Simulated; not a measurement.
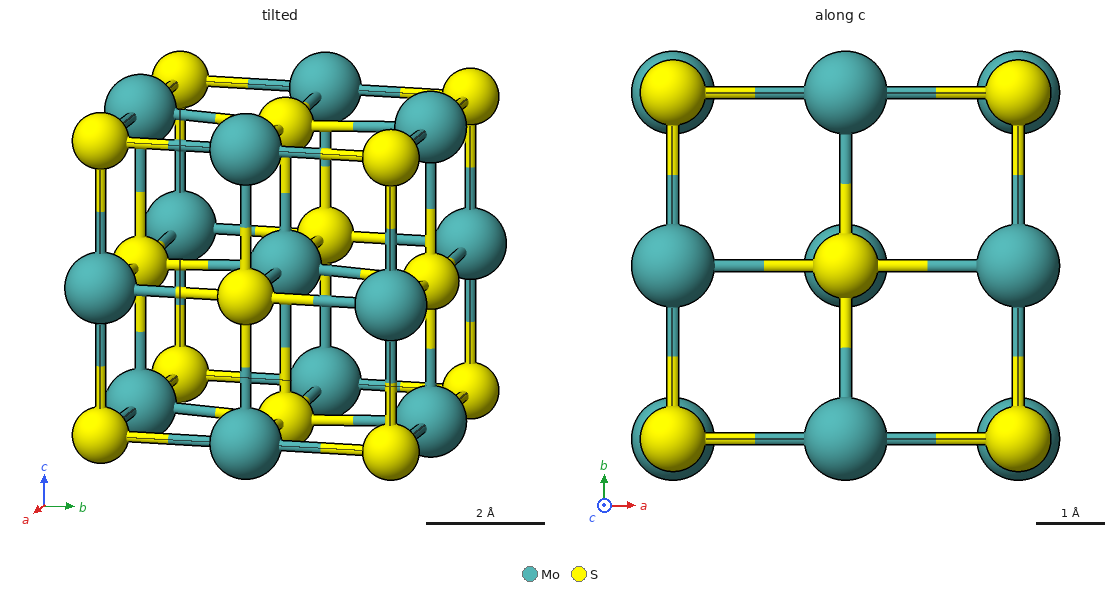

View slightly off an axis and along the c axis, drawn as a ball-and-stick model. The box is the conventional unit cell; atoms on or close to its faces, edges and corners are drawn wherever they repeat. Cell: a = 5.09 Å, b = 5.11 Å, c = 5.11 Å, α = 90.00°, β = 90.00°, γ = 90.00°.

The starting point was a structure type filled with these elements by a generator (whether the compound takes this form wasn't checked). The cell was then strained or its atoms displaced on purpose. It was run through an electronic-structure code as a DFT input.

**Summary of the structure:**

The solid is MoS. It belongs to space group Amm2 (No. 38) and has a base-centred orthorhombic lattice. In the cell are 4 Mo, 4 S, which makes 4 formula units. Mo is coordinated by six S in a distorted octahedral arrangement at about 2.4 to 2.7 Å. The S atoms are each bonded to six Mo in a distorted octahedral arrangement at about 2.4 to 2.7 Å. The bonds build a three-dimensional framework.

Calculation details: unnamed code, DFT r2SCAN, scalar-relativistic, plane waves, PAW; a basis cut at 500 eV, k-points about 0.29 Å⁻¹ apart, Gaussian smearing of 0.05 eV, collinear spins.

**Which atoms carry magnetic moments in this run, and how do they order?**

The state reached is antiferromagnetic. Sizes: Mo 1.9 to 2.0 μB; net moment 0.0 μB in the run's cell of 4 atoms.

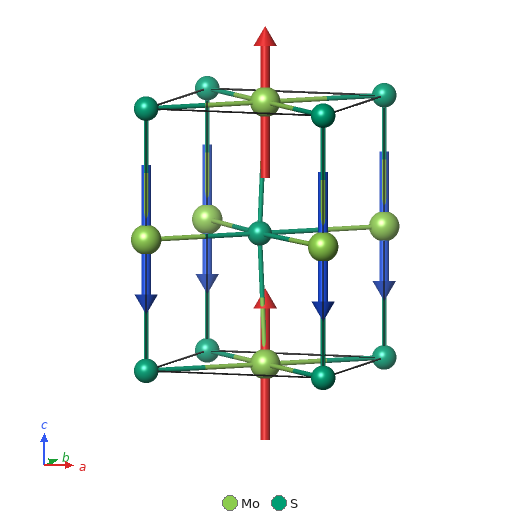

Site moments above 0.25 μB as arrows, small induced ones on non-metal atoms left out (red along the largest or up, blue against, purple across). The run's cell of 4 atoms is drawn in a reduced setting, so axes and origin can differ from the first picture.

**What is the band gap, if any?**

No gap: in this calculation bands cross the Fermi level.

**Is this an equilibrium geometry for the method given?**

No. The largest force is 0.54 eV/Å. The pressure is 0.3 GPa. The stress isn't hydrostatic: its largest component is 1.7 GPa in size.

The r2SCAN single point behind this (4 atoms in its input) took 88 s (wall time) on 2 threads of Arm Neoverse V2, with a peak memory of 0.97 GiB. Command: `dft run input.yaml --threads 2 --pin off --max-ram 2662MiB --backend cpu --events-out ev --progress --plain --runs-dir out`. The host was shared, so the time is rough. The program was a development build.
